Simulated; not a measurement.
Ni3Ge

Input file:

```
crystal:
  lattice:
    - [2.4410937198, -2.4747073349, 0.0]
    - [2.4410937198, 2.4747073349, 0.0]
    - [0.0, 0.0, 4.1773523081]
  atoms:
    - { symbol: Ni, position: [0.0, 0.0, 0.5] }
    - { symbol: Ni, position: [0.7498438963, 0.2501561037, 0.0] }
    - { symbol: Ni, position: [0.2501561037, 0.7498438963, 0.0] }
    - { symbol: Ge, position: [0.5, 0.5, 0.5] }
basis:
  ecutwfc: 420
kpoints:
  mp_grid: { grid: [14, 14, 12] }
hamiltonian:
  xc: pbe
scf:
  occupations: { method: gaussian, width: 0.1 }
output:
  forces: true
  stress: true
  eigenvalues: true
  write_density: true
  write_potential: true
  elf: true
  volumetric_format: npy
relax:
  adjacent_minimum: "off"
  f_tol: 0.01
  max_steps: 80
  cell: { stress_tol: 0.05 }
```

Launched as:

```sh
dft run input.yaml --threads 4 --pin off --max-ram 8192MiB --backend cpu --events-out ev --progress --plain --runs-dir out
```

Below, planes, directions and counts refer to the conventional cell (a = 4.89 Å, b = 4.97 Å, c = 4.16 Å, α = 90.00°, β = 90.00°, γ = 90.00°).

The fields are those of the relaxed geometry.

Space group Cmmm; a structure generated by program, which may or may not match a known phase; computed without spin polarisation.

Theory: DFT PBE, scalar-relativistic, plane waves, PAW.

**What will maps of the valence pseudo-density and electron localisation function show?**

Ni–Ni (2.47 Å): the density is about 0.35 e/Å³ at the midpoint; the ELF is about 0.30 at the midpoint (no localised pair shows between them).
Ni–Ge (2.48 Å): the density is about 0.37 e/Å³ at the midpoint; the ELF is about 0.40 at the midpoint.

**Metal or insulator at this level of theory?**

It has no gap at the Fermi level in this calculation.

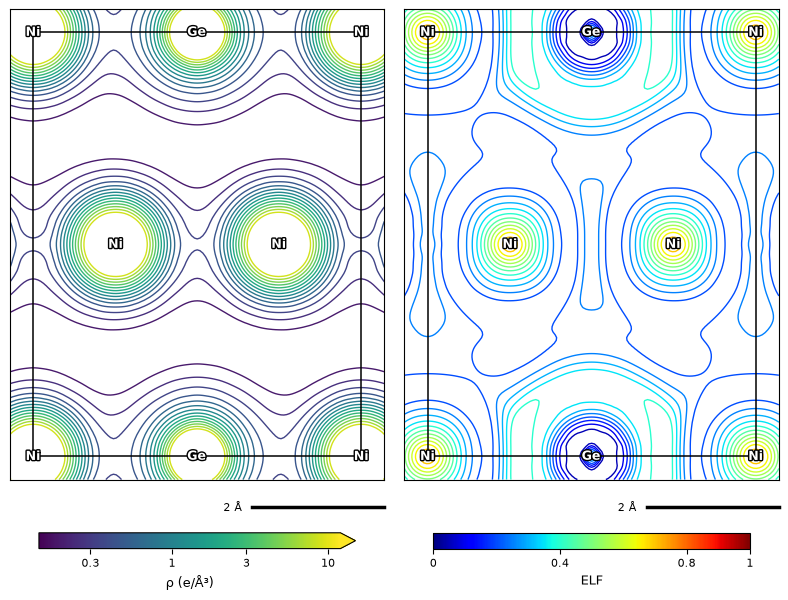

Computed valence pseudo-density and electron localisation function on the (101) plane of the conventional cell, in this order. 

In a PAW calculation such maps are meaningful between the atoms, not at the nuclei.

Cost: the PBE cell relaxation behind this (4 atoms in its input) took 72 s of wall time on 4 threads of Arm Neoverse V1, with a peak memory of 0.87 GiB. The host was shared with other jobs. The program was a development build.
